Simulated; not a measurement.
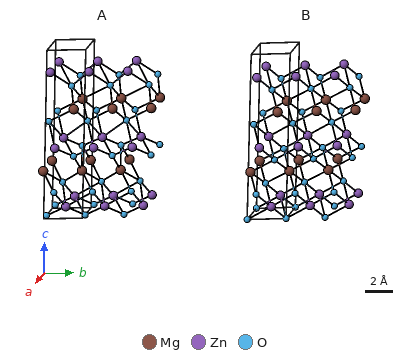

Two geometries of a crystal of Mg2Zn3O5 (a generated structure, set up in P1) (coarse preliminary run), drawn at one scale. One is the start of a relaxation, the other its converged end. A ball-and-stick model of the cell of the calculation, reduced to other axes, repeated 2 × 3 × 1 with one cell outlined, seen slightly off an axis. Lengths and directions refer to the drawn axes.

These are results of an electronic-structure code, DFT PBE, scalar-relativistic, plane waves, PAW, not measurements. Settings: plane-wave cutoff 420 eV; k-point mesh 6 × 6 × 6; occupations gaussian; smearing width 0.1 eV; no spin polarisation; cell and atoms relaxed; force threshold 0.025 eV/Å; at most 60 steps.

> Which of the two is the end point?

Structure B is the relaxed one. The largest moves relative to the cell, 0.33 Å, are those of Mg and Zn atoms. Largest moves by element: Zn 0.33 Å, Mg 0.33 Å, O 0.32 Å. The drawn cell changes as follows: a 2.972 → 3.045 Å (+2.5 %), b 3.018 → 3.045 Å (+0.9 %), c 12.800 → 12.498 Å (−2.4 %), α 91.1° → 90.0°, β 95.1° → 97.0°, γ 118.9° → 120.0°; the volume changes by −0.5 %. Among the contacts that change: Mg–O 2.643 → 2.125 Å, O–Zn 1.670 → 2.170 Å, O–Zn 1.715 → 2.160 Å, O–Zn 2.580 → 2.160 Å. New near contacts form, among them: Mg–O (2.63 → 2.13 Å). Bond angles that change, for instance: O–Mg–O 117.5° → 88.5°, Mg–O–Zn 151.8° → 178.3°, O–Mg–O 154.2° → 180.0°. The space group (tolerance 0.01 Å) goes from P1 (No. 1) to R-3m (No. 166). After 7 accepted moves (9 points after the start) the energy has fallen by 328 meV per atom. The largest force component goes from 6.6 to 0.0026 eV/Å. The pressure goes from 16.38 to 0.01 GPa. The SCF was repeated twice at an unchanged geometry on a basis and grid sized afresh for the cell, which shifted the energy by 0.2 meV per atom at most. Cost: 5 min on 4 threads of Intel(R) Xeon(R) Processor @ 2.50GHz (Skylake/Cascade Lake) (shared host), peak memory 0.77 GiB.
